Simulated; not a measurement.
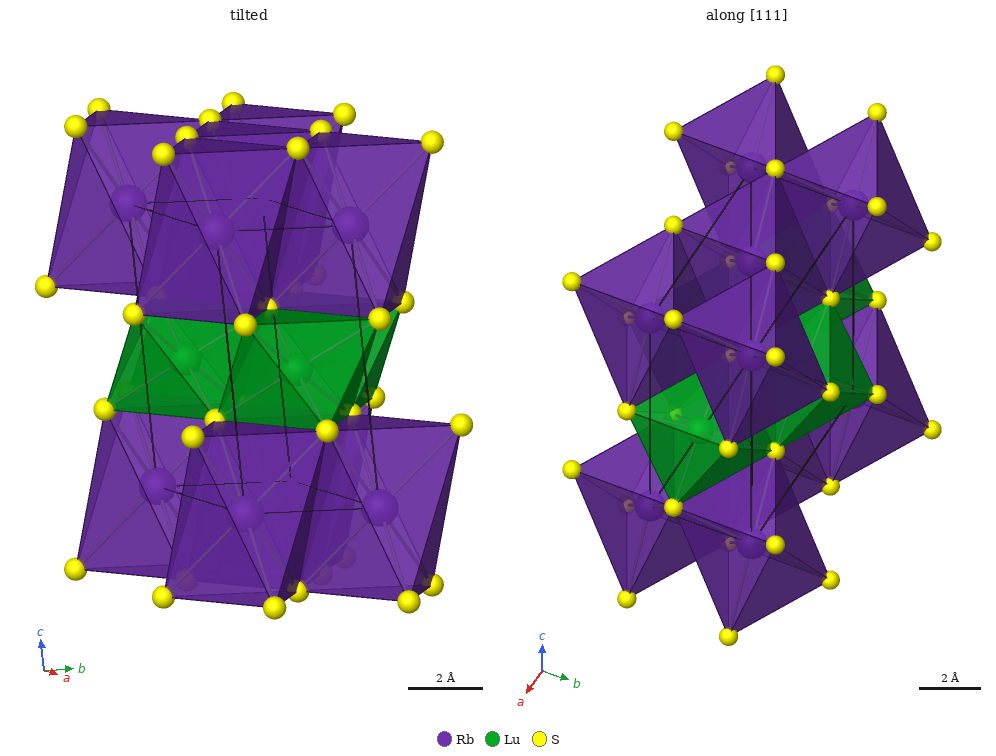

An orthographic polyhedral view of the structure, slightly off an axis and along [111]. The frame is the conventional unit cell; atoms at its boundary are shown with their periodic copies. A few atoms beyond the faces are included.

Describe the crystal.

It has the composition RbLuS₂. It is base-centred monoclinic, space group C2 (No. 5). Cell content 2 Rb, 2 Lu, 4 S; Z = 2. Rb bonds to six S at about 3.3 Å. Each Lu has six S in an octahedral arrangement at about 2.7 Å. S is coordinated by three Rb and three Lu in a distorted octahedral arrangement (about 3.3 Å to Rb, 2.7 Å to Lu). With all bonds counted the structure is a three-dimensional framework. Leaving out the bonds to Rb, what remains is LuS2 layers parallel to (001).

The starting point was a structure type known for this compound. The cell was then strained or its atoms displaced on purpose. It was run through an electronic-structure code as a DFT input.

The PBEsol single point behind this (4 atoms in its input) took 22 s of wall time on 4 threads (processor not recorded). The program was a development build.
